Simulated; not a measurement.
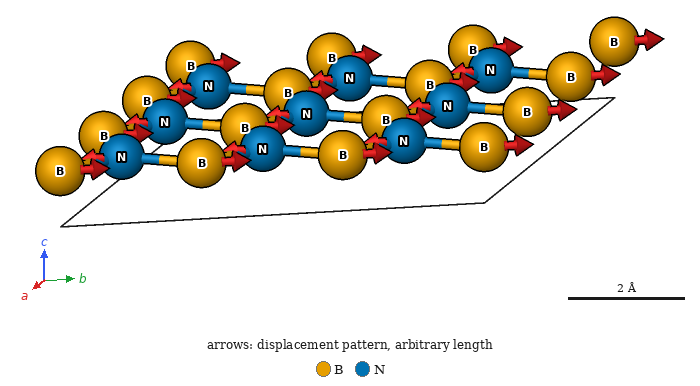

Phonons of a free-standing layer of BN (a generated structure), space group P-6m2 (No. 187), at the zone centre. The optical levels lie at 801, 1342 (×2) cm⁻¹. One mode is drawn. The red arrows are the displacements of the atoms (eigenvector over the root of the mass), of arbitrary overall length and sign. Style: ball-and-stick. Shown: the 3 × 3 repeat of the cell, outlined in the plane, without the vacuum, slightly off an axis.

Computed with an electronic-structure code, DFT PBE, scalar-relativistic, plane waves, PAW. (plane-wave cutoff 420 eV; k-point mesh 12 × 12 × 1; occupations fixed; no spin polarisation)

Frequencies are those without the non-analytic (LO–TO) term.

To which level does it belong?

The level at 1342 cm⁻¹. This is the E′ mode (doubly degenerate; one member of the set is drawn), the highest optical level, infrared- and Raman-active by symmetry. The B sublattice moves against the N sublattice, along b of the drawn cell; it stretches the shortest B–N bonds (1.45 Å); the kinetic energy is shared as B 56 %, N 44 %.

The PBE phonon run behind this took 3 min of wall time on one thread of Intel Xeon 6975P-C (Granite Rapids), with a peak memory of 0.74 GiB. Command: `dft run input.yaml --threads 1 --pin off --max-ram 2048MiB --backend cpu --events-out ev --progress --plain --runs-dir out`. The host was shared with other jobs. The program was a development build.
